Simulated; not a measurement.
Run report: ThSb, single-point calculation

The run: single-point calculation of ThSb (Fm-3m, 2 atoms in the cell). Method and program: DFT, PBE, dispersion d3bjatm, plane waves, PAW, spin-orbit coupling.

The structure was built on a prototype by a generator; it need not be a known phase. Figures and captions count atoms from 1; the log counts them from 0 in places.

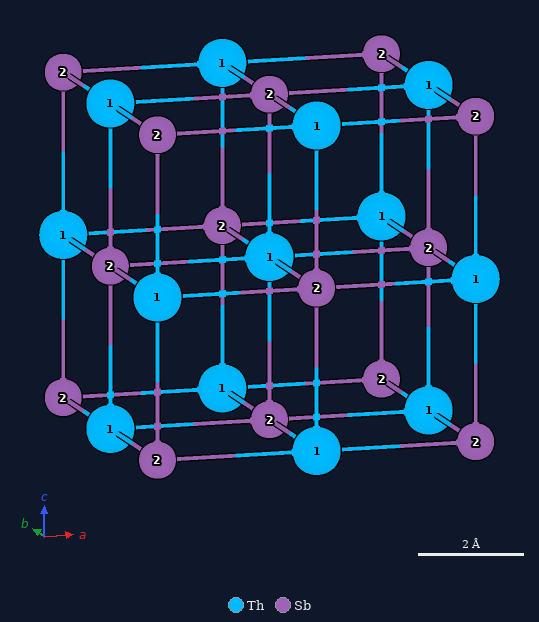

Figure 1. The structure as given in the input (ball-and-stick view of the cell 4 times as large as that of the calculation, set on its symmetry axes, seen slightly off an axis; atoms are numbered from 1 in the order of the input). Near neighbours in the crystal (not all of them lie inside the picture): Th has 6 Sb at 3.18 Å; Sb has 6 Th at 3.18 Å.

Input:
```yaml
crystal:
  lattice:
    - [0.0, 3.1832849202, 3.1832849202]
    - [3.1832849202, 0.0, 3.1832849202]
    - [3.1832849202, 3.1832849202, 0.0]
  atoms:
    - { symbol: Th, position: [0.5, 0.5, 0.5] }
    - { symbol: Sb, position: [0.0, 0.0, 0.0] }
basis:
  ecutwfc: 420
  ecutrho_ratio: 4
kpoints:
  mp_grid: { grid: [10, 10, 10] }
hamiltonian:
  xc: pbe
  dispersion: d3bjatm
scf:
  occupations: { method: gaussian, width: 0.05 }
output:
  forces: true
  stress: true
  write_density: true
  write_potential: true
  elf: true
  volumetric_format: npy
magnetization:
  noncollinear: true
  spin_orbit: true
```

Machine: 4 threads of Arm Neoverse V2, 24 GiB of memory available, shared host.

Launch command:
```bash
dft run input.yaml --threads 4 --pin off --max-ram 8192MiB --backend cpu --events-out ev --progress --plain --runs-dir out
```

Log:
```
Engine: dft, aarch64-unknown-linux-gnu
Pseudopotentials: kind: paw_fr
Pseudopotential: Th, paw_fr, valence charge 12, recommended cutoff 420 eV (normal), Th.paw#standard-fr
Pseudopotential: Sb, paw_fr, valence charge 15, recommended cutoff 420 eV (normal), Sb.paw#standard-fr
Functional definition: PBE
  parameter kappa = 0.804
  parameter beta = 0.06672455060314922
  exchange = pbe_x(kappa = kappa, mu = beta*pi^2/3)
  correlation = pbe_c(beta = beta)
non-collinear run that drives no moment, with spin-orbit: no starting moment large enough to seed its density (crystal.atoms[].spin), no starting occupations that ask for one, no magnetisation constraint and no magnetic field, so the semilocal B_xc is pinned to zero
Crystal: 2 atoms, lattice volume = 64.514 Å³
Basis set: ecut = 420 eV, 1243 PW (Γ), exchange–correlation on 64×64×64 points (8 copies of the dense FFT grid, shifted against one another)
Bands: 36, of which v1, the nominal top of the filled ones, is band 27 counted from 1 (26 counted from 0)
Symmetry: 48 space group operations + 48 with time reversal
Magnetic group: BNS 225.117 (UNI 1619), of the structure as read, at distance tolerance 4.0e-5 Å
k-points: 47 of 1000
Projection manifold: j_resolved (fully-relativistic pseudo-atomic orbitals)
Non-local potential: Th, projectors of the file, l = 0: 3, l = 1: 4, l = 2: 4, l = 3: 6
Non-local potential: Sb, projectors of the file, l = 0: 2, l = 1: 4, l = 2: 4, l = 3: 4
PAW form: soft (Blöchl's): semilocal exchange-correlation on the pseudo side does not see the compensation charge
PAW one-centre angular grid: Th, 590 points (default); XC on 64 Gauss nodes
PAW one-centre angular grid: Sb, 590 points (default); XC on 96 Gauss nodes
Initial density: superposition of atomic densities (chi_scale 0.1, normalization cell, long waves kept (reshape's long-wave potential 0.00 eV rms))
Initial wavefunctions: pseudopotential atomic-orbital guess
Functional: x = pbe(κ = 0.804, μ = 0.2195149727645171), c = pbe(β = 0.06672455060314922)
SCF iter   1: F=—  HF=-19796.721080 eV  |F-HF|=—  |Δ(HF+E_count)|=         —  Δρ=2.57e-2  dr2=4.59e-1  dr2_m=0.00e0 (ungated)  ethr=3.10e-3  |M|=0.00e0 ∫|m|=0.00e0 μB  |m|>n=0.0e0 m-floor=0.0e0 τ_xc=0.0e0  β_m=0.30  ⟨swp⟩=5.6  Hψ=4610  notcnv=0
preconditioner: auto → Kerker (q_TF=auto, 2.360 Å⁻¹)  [metal: Δε(μ)=0.016 eV  Ē_g=8.898 eV  σ=0.050 eV  W_gap=0.18  n_scr=14 (ndim 8)  ℏωp=16.7 eV  f_vac=0.000  D(μ)=1.15/eV (n_scr^D=8)]
spin=Noncollinear: Kerker preconditioning applied to the charge; magnetization (m_x, m_y, m_z) channels mix plain (no charge-response kernel on spin).
SCF iter   2: F=—  HF=-19796.629611 eV  |F-HF|=—  |Δ(HF+E_count)|=   9.15e-2  Δρ=1.86e-2  dr2=2.26e-1  dr2_m=0.00e0 (ungated)  ethr=1.70e-3  |M|=0.00e0 ∫|m|=0.00e0 μB  |m|>n=0.0e0 m-floor=0.0e0 τ_xc=0.0e0  β_m=0.61  ⟨swp⟩=1.8  Hψ=1094  notcnv=0  defer=42
SCF iter   3: F=—  HF=-19796.582670 eV  |F-HF|=—  |Δ(HF+E_count)|=   4.69e-2  Δρ=4.20e-3  dr2=7.82e-3  dr2_m=0.00e0 (ungated)  ethr=8.37e-4  |M|=0.00e0 ∫|m|=0.00e0 μB  |m|>n=0.0e0 m-floor=0.0e0 τ_xc=0.0e0  β_m=0.80  ⟨swp⟩=2.4  Hψ=1494  notcnv=0  defer=140
SCF iter   4: F=—  HF=-19796.583416 eV  |F-HF|=—  |Δ(HF+E_count)|=   7.46e-4  Δρ=9.12e-4  dr2=4.96e-4  dr2_m=0.00e0 (ungated)  ethr=2.90e-5  |M|=0.00e0 ∫|m|=0.00e0 μB  |m|>n=0.0e0 m-floor=0.0e0 τ_xc=0.0e0  β_m=0.90  ⟨swp⟩=2.0  Hψ=1092  notcnv=0  defer=174
SCF iter   5: F=—  HF=-19796.583525 eV  |F-HF|=—  |Δ(HF+E_count)|=   1.09e-4  Δρ=2.33e-4  dr2=6.32e-5  dr2_m=0.00e0 (ungated)  ethr=1.84e-6  |M|=0.00e0 ∫|m|=0.00e0 μB  |m|>n=0.0e0 m-floor=0.0e0 τ_xc=0.0e0  β_m=0.95  ⟨swp⟩=2.0  Hψ=1349  notcnv=0  defer=174
SCF iter   6: F=—  HF=-19796.583518 eV  |F-HF|=—  |Δ(HF+E_count)|=   6.96e-6  Δρ=6.64e-5  dr2=4.92e-6  dr2_m=0.00e0 (ungated)  ethr=2.34e-7  |M|=0.00e0 ∫|m|=0.00e0 μB  |m|>n=0.0e0 m-floor=0.0e0 τ_xc=0.0e0  β_m=0.97  ⟨swp⟩=2.1  Hψ=1128  notcnv=0  defer=176
SCF iter   7: F=—  HF=-19796.583519 eV  |F-HF|=—  |Δ(HF+E_count)|=   1.04e-7  Δρ=1.51e-5  dr2=2.31e-7  dr2_m=0.00e0 (ungated)  ethr=1.82e-8  |M|=0.00e0 ∫|m|=0.00e0 μB  |m|>n=0.0e0 m-floor=0.0e0 τ_xc=0.0e0  β_m=0.99  ⟨swp⟩=2.0  Hψ=968  notcnv=0  defer=176
SCF iter   8: F=-19796.583519 eV  HF=-19796.583519 eV  |F-HF|=3.00e-8  |Δ(HF+E_count)|=   5.71e-8  Δρ=5.52e-6  dr2=3.61e-8  dr2_m=0.00e0 (ungated)  ethr=3.70e-10  |M|=0.00e0 ∫|m|=0.00e0 μB  |m|>n=0.0e0 m-floor=0.0e0 τ_xc=0.0e0  ⟨swp⟩=17.4  Hψ=6907  notcnv=0
SCF 1 converged in 8 iterations: F = -19796.583519 eV  dr2 = 3.61e-8
  greatest PAW one-centre occupation: 0.995 electrons in one spin orbital (limit 2), on the Sb atom at site 1 (counted from 0), in its partial waves of l = 2
```

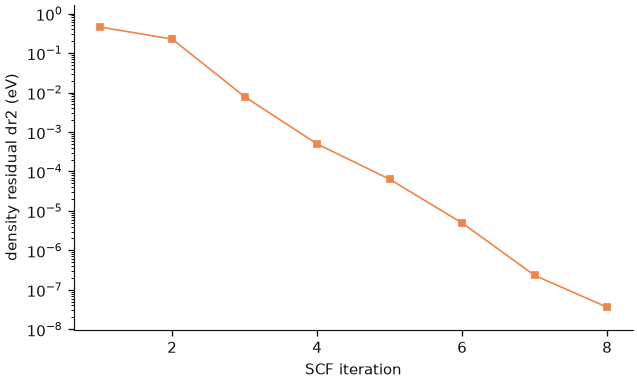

Figure 2. Convergence of the self-consistent field: density residual dr2 against the SCF iteration. The residual falls at every step.

```
SCF converged after 8 iterations
Magnetization: |M| = 0.0000 μB,  M = (+0.0000, +0.0000, +0.0000) μB
Absolute magnetization: 0.0000 μB (∫|m|)
  site 0: m = (+0.0000, +0.0000, +0.0000) μB, |m| = 0.0000 μB  (R = 1.31 Å)
  site 1: m = (+0.0000, +0.0000, +0.0000) μB, |m| = 0.0000 μB  (R = 1.31 Å)
Free energy (F): -19796.583519 eV
Harris-Foulkes:  -19796.583519 eV  (|F-HF|=3.00e-8)
Internal energy: -19796.582022 eV  (E = F + TS)
E sigma→0 (E₀):  -19796.582770 eV
Entropy (-TS):   -0.001497 eV (-0.748 meV/atom)
Fermi energy:    12.712010 eV
--- Per-component energies (eV) ---
  E_band       = -172.451802
  E_kinetic    = 434.330897
  E_local      = -2026.779870  (includes V_loc(G=0)·N_el)
  E_nonlocal   = 520.277809
  E_hartree    = 859.384907
  E_xc         = -528.300756
  E_vxc        = -273.809864  (∫ρ·V_xc dr)
  E_paw        = -16697.692080  (= ΣΔE_a)
  E_vpaw       = -545.246768  (= ΣTr[D̂ρ^β])
  E_aug_tail   = -0.000002  (compensation charges beyond the density's cutoff)
  E_ewald      = -2356.886069
  E_disp       = -0.916858  (pairwise vdW)
  E_smearing   = -0.001497  (= −TS)
  E_closure    = 0.000000  (closes the sum)
  Σ components = -19796.583519   (vs F -19796.583519, Δ=0.00e0)
--- Forces (eV/Å), atoms counted from 1 ---
  atom   1  Th     0.00000000    -0.00000000    -0.00000000
  atom   2  Sb     0.00000000    -0.00000000     0.00000000
  max |Σ_I F_I| component: 2.34e-29 eV/Å
--- Stress (GPa, compression-positive) ---
       -2.216901      -0.000000       0.000000
        0.000000      -2.216901       0.000000
        0.000000       0.000000      -2.216901
  P = ⅓ Tr σ = -2.2169 GPa (-22.169 kbar)
--- Band table (eV; the first three rows and the last of 47) ---
  k-point 0: bands = ["-27.3812", "-27.3812", "-16.6385", "-16.6385", "-16.6385", "-16.6385", "-15.4100", "-15.4100", "-15.4100", "-15.4100", "-15.3837", "-15.3837", "-11.0944", "-11.0944", "-3.4427", "-3.4427", "-3.4427", "-3.4427", "2.2999", "2.2999", "11.0656", "11.0656", "11.6896", "11.6896", "11.6896", "11.6896", "12.5603", "12.5603", "12.5603", "12.5603", "12.8520", "12.8520", "13.6101", "13.6101", "13.6123", "13.6123"]
  k-point 1: bands = ["-27.3800", "-27.3800", "-16.6386", "-16.6386", "-16.6385", "-16.6385", "-15.4108", "-15.4108", "-15.4100", "-15.4100", "-15.3836", "-15.3836", "-11.0984", "-11.0984", "-3.4929", "-3.4929", "-3.4435", "-3.4435", "2.4494", "2.4494", "10.7024", "10.7024", "11.2136", "11.2136", "11.3325", "11.3325", "12.6136", "12.6136", "12.7248", "12.7248", "12.9114", "12.9114", "13.7493", "13.7493", "13.8198", "13.8198"]
  k-point 2: bands = ["-27.3769", "-27.3769", "-16.6389", "-16.6389", "-16.6385", "-16.6385", "-15.4129", "-15.4129", "-15.4099", "-15.4099", "-15.3831", "-15.3831", "-11.1090", "-11.1090", "-3.6167", "-3.6167", "-3.4457", "-3.4457", "2.8547", "2.8547", "9.8236", "9.8236", "10.5295", "10.5295", "10.7290", "10.7290", "12.6654", "12.6654", "13.0438", "13.0438", "13.1417", "13.1417", "14.0292", "14.0292", "14.1175", "14.1175"]
  k-point 46: bands = ["-27.3660", "-27.3660", "-16.6383", "-16.6383", "-16.6348", "-16.6348", "-15.4117", "-15.4117", "-15.4055", "-15.4055", "-15.3811", "-15.3811", "-11.1643", "-11.1643", "-3.7820", "-3.7820", "-3.6909", "-3.6909", "3.4263", "3.4263", "9.5071", "9.5071", "10.0213", "10.0213", "10.4185", "10.4185", "12.7829", "12.7829", "13.5106", "13.5106", "13.9253", "13.9253", "14.3737", "14.3737", "14.4212", "14.4212"]
```

File rho_z.tsv:
```
# z_ang	rho[e/angstrom^3]	m_x[e/angstrom^3]	m_y[e/angstrom^3]	m_z[e/angstrom^3]	m_norm[e/angstrom^3]
# format = dft-planar-average/11
# lattice	0.000000000	3.183284920	3.183284920
# lattice	3.183284920	0.000000000	3.183284920
# lattice	3.183284920	3.183284920	0.000000000
# sites	2
# site	90	3.183284920	3.183284920	3.183284920
# site	51	0.000000000	0.000000000	0.000000000
0.000000	9.018799e-1	0.000000e0	0.000000e0	0.000000e0	0.000000e0
0.140683	8.502504e-1	0.000000e0	0.000000e0	0.000000e0	0.000000e0
0.281365	7.182327e-1	0.000000e0	0.000000e0	0.000000e0	0.000000e0
0.422048	5.583305e-1	0.000000e0	0.000000e0	0.000000e0	0.000000e0
0.562731	4.195537e-1	0.000000e0	0.000000e0	0.000000e0	0.000000e0
0.703413	3.254890e-1	0.000000e0	0.000000e0	0.000000e0	0.000000e0
0.844096	2.755547e-1	0.000000e0	0.000000e0	0.000000e0	0.000000e0
0.984779	2.589158e-1	0.000000e0	0.000000e0	0.000000e0	0.000000e0
1.125461	2.651599e-1	0.000000e0	0.000000e0	0.000000e0	0.000000e0
1.266144	2.860774e-1	0.000000e0	0.000000e0	0.000000e0	0.000000e0
1.406826	3.133244e-1	0.000000e0	0.000000e0	0.000000e0	0.000000e0
1.547509	3.382837e-1	0.000000e0	0.000000e0	0.000000e0	0.000000e0
1.688192	3.551690e-1	0.000000e0	0.000000e0	0.000000e0	0.000000e0
1.828874	3.634565e-1	0.000000e0	0.000000e0	0.000000e0	0.000000e0
1.969557	3.663968e-1	0.000000e0	0.000000e0	0.000000e0	0.000000e0
2.110240	3.672875e-1	0.000000e0	0.000000e0	0.000000e0	0.000000e0
2.250922	3.675192e-1	0.000000e0	0.000000e0	0.000000e0	0.000000e0
2.391605	3.672875e-1	0.000000e0	0.000000e0	0.000000e0	0.000000e0
2.532288	3.663968e-1	0.000000e0	0.000000e0	0.000000e0	0.000000e0
2.672970	3.634565e-1	0.000000e0	0.000000e0	0.000000e0	0.000000e0
2.813653	3.551690e-1	0.000000e0	0.000000e0	0.000000e0	0.000000e0
2.954336	3.382837e-1	0.000000e0	0.000000e0	0.000000e0	0.000000e0
3.095018	3.133244e-1	0.000000e0	0.000000e0	0.000000e0	0.000000e0
3.235701	2.860774e-1	0.000000e0	0.000000e0	0.000000e0	0.000000e0
3.376384	2.651599e-1	0.000000e0	0.000000e0	0.000000e0	0.000000e0
3.517066	2.589158e-1	0.000000e0	0.000000e0	0.000000e0	0.000000e0
3.657749	2.755547e-1	0.000000e0	0.000000e0	0.000000e0	0.000000e0
3.798431	3.254890e-1	0.000000e0	0.000000e0	0.000000e0	0.000000e0
3.939114	4.195537e-1	0.000000e0	0.000000e0	0.000000e0	0.000000e0
4.079797	5.583305e-1	0.000000e0	0.000000e0	0.000000e0	0.000000e0
4.220479	7.182327e-1	0.000000e0	0.000000e0	0.000000e0	0.000000e0
4.361162	8.502504e-1	0.000000e0	0.000000e0	0.000000e0	0.000000e0
```

File v_z.tsv:
```
# z_ang	v_es[eV]	v_tot[eV]	b_x[eV]	b_y[eV]	b_z[eV]
# format = dft-planar-average/11
# xc	pbe
# density_cutoff_ev	1680
# datasets	Th=:simpson_from_first_knot:soft	Sb=:simpson_from_first_knot:soft
# lattice	0.000000000	3.183284920	3.183284920
# lattice	3.183284920	0.000000000	3.183284920
# lattice	3.183284920	3.183284920	0.000000000
# sites	2
# site	90	3.183284920	3.183284920	3.183284920
# site	51	0.000000000	0.000000000	0.000000000
0.000000	8.184549e0	-2.316645e0	0.000000e0	0.000000e0	0.000000e0
0.140683	8.192583e0	-2.268252e0	0.000000e0	0.000000e0	0.000000e0
0.281365	8.217751e0	-2.129806e0	0.000000e0	0.000000e0	0.000000e0
0.422048	8.262011e0	-1.918762e0	0.000000e0	0.000000e0	0.000000e0
0.562731	8.322240e0	-1.668264e0	0.000000e0	0.000000e0	0.000000e0
0.703413	8.382566e0	-1.435574e0	0.000000e0	0.000000e0	0.000000e0
0.844096	8.398428e0	-1.312152e0	0.000000e0	0.000000e0	0.000000e0
0.984779	8.275919e0	-1.421531e0	0.000000e0	0.000000e0	0.000000e0
1.125461	7.856272e0	-1.909300e0	0.000000e0	0.000000e0	0.000000e0
1.266144	6.986263e0	-2.904160e0	0.000000e0	0.000000e0	0.000000e0
1.406826	5.666306e0	-4.409729e0	0.000000e0	0.000000e0	0.000000e0
1.547509	4.082288e0	-6.244773e0	0.000000e0	0.000000e0	0.000000e0
1.688192	2.494122e0	-8.129014e0	0.000000e0	0.000000e0	0.000000e0
1.828874	1.107447e0	-9.819572e0	0.000000e0	0.000000e0	0.000000e0
1.969557	5.060430e-2	-1.114029e1	0.000000e0	0.000000e0	0.000000e0
2.110240	-6.046960e-1	-1.197482e1	0.000000e0	0.000000e0	0.000000e0
2.250922	-8.261297e-1	-1.226004e1	0.000000e0	0.000000e0	0.000000e0
2.391605	-6.046960e-1	-1.197482e1	0.000000e0	0.000000e0	0.000000e0
2.532288	5.060430e-2	-1.114029e1	0.000000e0	0.000000e0	0.000000e0
2.672970	1.107447e0	-9.819572e0	0.000000e0	0.000000e0	0.000000e0
2.813653	2.494122e0	-8.129014e0	0.000000e0	0.000000e0	0.000000e0
2.954336	4.082288e0	-6.244773e0	0.000000e0	0.000000e0	0.000000e0
3.095018	5.666306e0	-4.409729e0	0.000000e0	0.000000e0	0.000000e0
3.235701	6.986263e0	-2.904160e0	0.000000e0	0.000000e0	0.000000e0
3.376384	7.856272e0	-1.909300e0	0.000000e0	0.000000e0	0.000000e0
3.517066	8.275919e0	-1.421531e0	0.000000e0	0.000000e0	0.000000e0
3.657749	8.398428e0	-1.312152e0	0.000000e0	0.000000e0	0.000000e0
3.798431	8.382566e0	-1.435574e0	0.000000e0	0.000000e0	0.000000e0
3.939114	8.322240e0	-1.668264e0	0.000000e0	0.000000e0	0.000000e0
4.079797	8.262011e0	-1.918762e0	0.000000e0	0.000000e0	0.000000e0
4.220479	8.217751e0	-2.129806e0	0.000000e0	0.000000e0	0.000000e0
4.361162	8.192583e0	-2.268252e0	0.000000e0	0.000000e0	0.000000e0
```

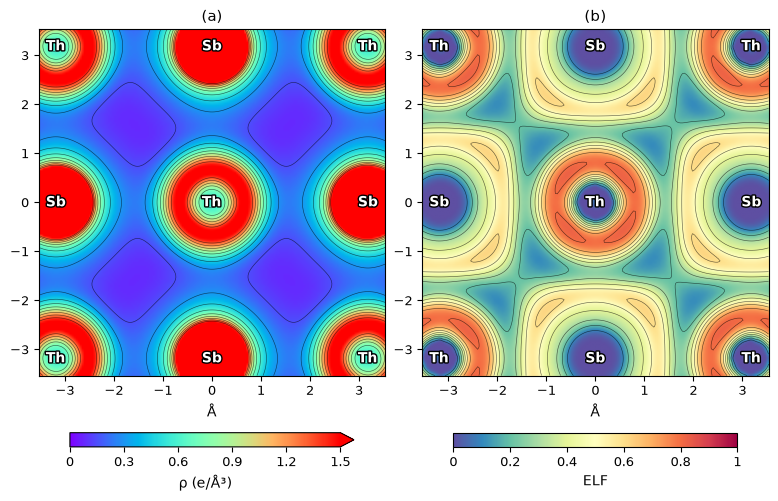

Figure 3. (a) valence pseudo-density; (b) ELF on the (001) plane of the conventional cell. Th–Sb (3.18 Å): the density is about 0.24 e/Å³ at the midpoint; the ELF peaks at about 0.55 in the valence shell of Sb, 1.3 Å from its nucleus, and drops to about 0.25 between the two atoms; no shared electron pair. Away from the nuclei the density in this plane falls to 0.08 e/Å³ at its lowest. The strong features right at Th lie inside the PAW spheres (semicore, d or f shells) and say nothing about bonding. In a PAW calculation such maps are meaningful between the atoms, not at the nuclei.

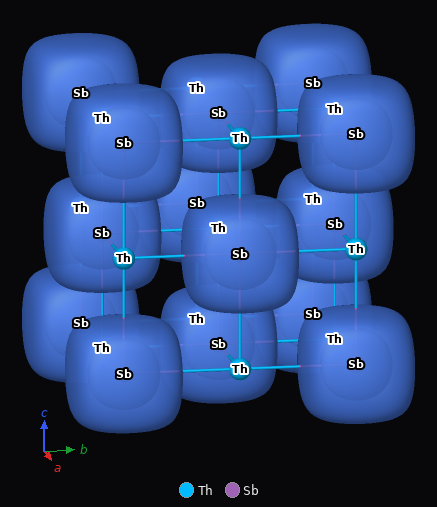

Figure 4. Isosurface of the ELF at 0.4 (blue), seen slightly off an axis. Only the valence region is drawn (cores and ρ < 0.01 e/Å³ removed). Sticks mark near contacts. The outline is the cell set on symmetry axes. Profiles from the grid: Th–Sb (3.18 Å): the ELF peaks at about 0.55 in the valence shell of Sb, 1.3 Å from its nucleus, and drops to about 0.25 between the two atoms (no localised pair between them).

Summary:

```json
{"quantity": "outcome", "value": "converged"}
{"quantity": "space group (tolerance 0.01 Å)", "value": "Fm-3m (225)"}
{"quantity": "electrons treated", "value": "27"}
{"quantity": "free energy", "value": "−19796.5835 eV"}
{"quantity": "Fermi energy", "value": "12.712 eV"}
{"quantity": "net moment of the cell", "value": "0.00 μB"}
{"quantity": "integrated absolute moment", "value": "0.00 μB"}
{"quantity": "pressure", "value": "−2.22 GPa"}
{"quantity": "largest force (length of the vector)", "value": "under 0.001 eV/Å"}
{"quantity": "wall time", "value": "8.7 s (CPU time 33 s)"}
{"quantity": "peak memory", "value": "0.71 GiB"}
```

Notes:

Settings noted for this run: hamiltonian.dispersion = "d3bjatm".
